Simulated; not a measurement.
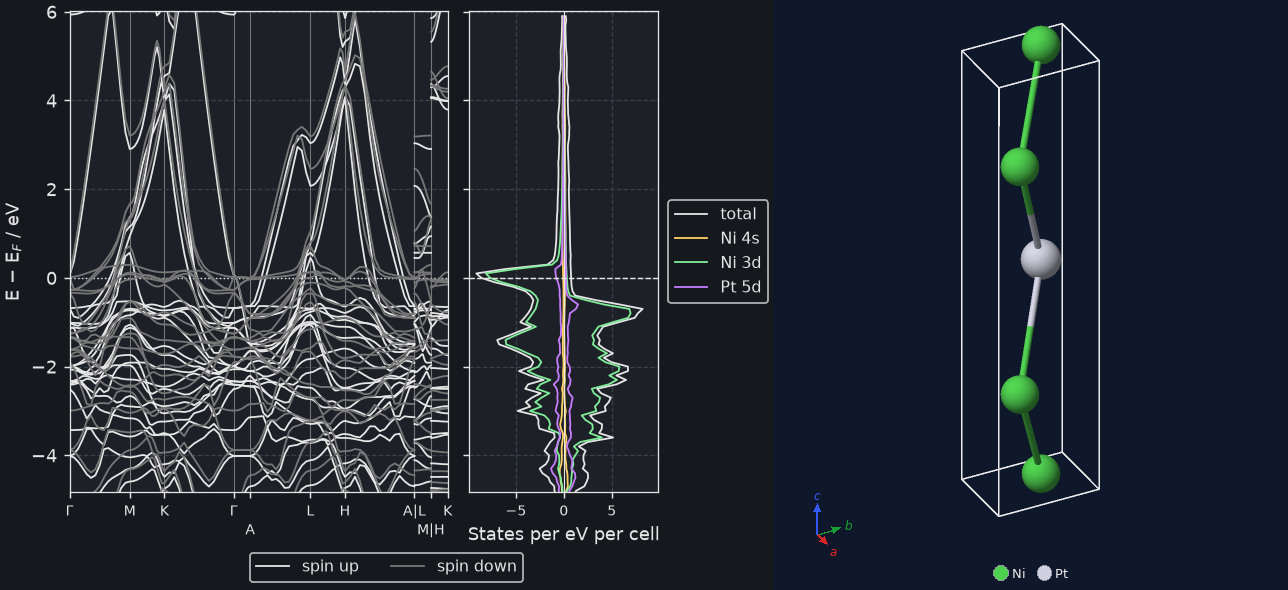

What does this figure show?

Band structure and density of states of Ni₃Pt, space group P-6m2, 4 atoms in the cell, beside the structure. DFT PBE, scalar-relativistic, plane waves, PAW, spin-polarised, 18×18×6 k mesh, 420 eV cutoff, Gaussian smearing of 0.1 eV. Energies are counted from the Fermi level. The partial curves are projected on Löwdin-orthogonalised atomic shells; they sum to less than the total at higher energies, where shells without a projector contribute. Spin-down states are drawn negative.

A metal: bands cross the Fermi level along this path. The density of states at the Fermi level isn't well fixed here: it changes fast, and within 0.3 eV it runs from 2.4 to 9.9 per eV and cell. The two spin channels differ: the cell has a net moment of 2.4 μB, with spin up in the majority. Over the range shown, the centre of the Ni 3d weight lies 1.6 eV below the Fermi level, and about 90 % of the shell is filled. The centres of the two spins are 0.8 eV apart (the exchange splitting).

The structure is an invented one, so it need not be a known or stable phase. Spin-orbit coupling is left out, which matters for Pt.

Cost: the run behind this (4 atoms in its input, 2 SCF iterations) took 1.8 min (wall time) on 4 threads of Intel Xeon at 2.5 GHz (Skylake/Cascade Lake), with a peak memory of 0.8 GiB. Command: `dft run input.yaml --threads 4 --pin off --max-ram 8192MiB --backend cpu --events-out ev --progress --plain --runs-dir out`. The host was shared with other jobs. The program was a development build.
